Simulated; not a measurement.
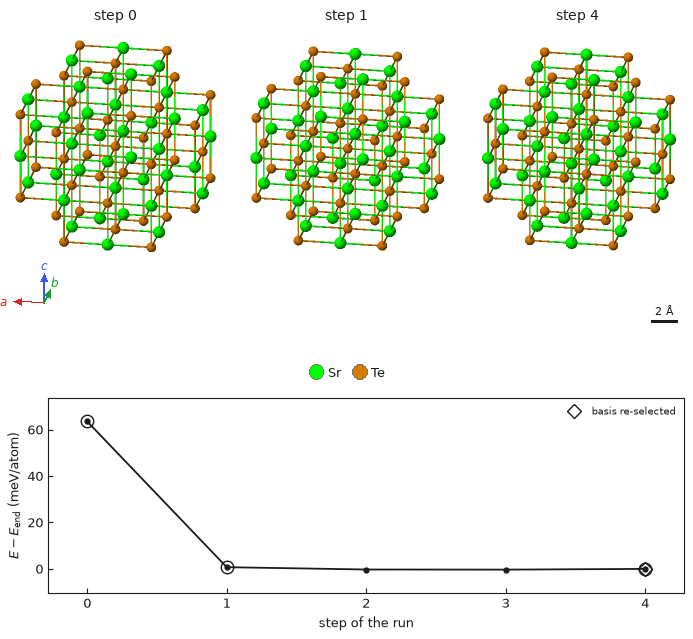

Frames of a relaxation of crystalline SrTe (built on the rocksalt type), marked on the history of the run. A ball-and-stick model of the conventional cell (4 times the calculation's cell), seen from a free direction. Lengths and directions refer to the drawn axes.

All numbers below come from DFT, PBEsol, plane waves, PAW. (plane-wave cutoff 420 eV; k-point mesh 6 × 6 × 6; occupations fermi dirac; smearing width 0.03 eV; no spin polarisation; cell and atoms relaxed; force threshold 0.01 eV/Å; at most 120 steps)

Describe the path.

Answer. No atom moves by more than 0.005 Å relative to the cell. The volume changes by −12.4 %, with a = b = c 6.905 → 6.608 Å (−4.3 %). Near-neighbour distances that change, for instance: Sr–Te 3.452 → 3.304 Å. The space group stays Fm-3m (No. 225). The energy falls by 63.5 meV per atom in 3 accepted moves (4 points after the start). All forces vanish by symmetry, so only the cell relaxes. Pressure: −3.56 GPa at the start and −0.01 GPa at the end. The SCF was repeated once at an unchanged geometry on a basis and grid sized afresh for the cell, which shifted the energy by 0.3 meV per atom at most. Energy changes below include the shifts from bases selected anew. From step 0 to 1: volume −11.0 %, energy −62.8 meV per atom. From step 1 to 4: volume −1.6 %, energy −0.7 meV per atom.

| step | E − E(0), meV/atom | pressure, GPa | volume, Å³/atom | note |
| --- | --- | --- | --- | --- |
| 0 | 0.00 | -3.56 | 41.148 |  |
| 1 | -62.80 | -0.55 | 36.640 |  |
| 2 | -63.80 | 0.14 | 35.922 |  |
| 3 | -63.85 | 0.00 | 36.065 |  |
| 4 | -63.54 | -0.01 | 36.065 | same geometry, new basis |

The PBEsol relaxation behind this (2 atoms in its input) took 4.3 s of wall time on 2 threads of AMD EPYC 7R13 (Zen 3), with a peak memory of 0.37 GiB. Launch command: `dft run input.yaml --threads 2 --pin off --max-ram 29491MiB --backend cpu --events-out ev --progress --plain --runs-dir out`. The host was shared with other jobs. The program was a development build.
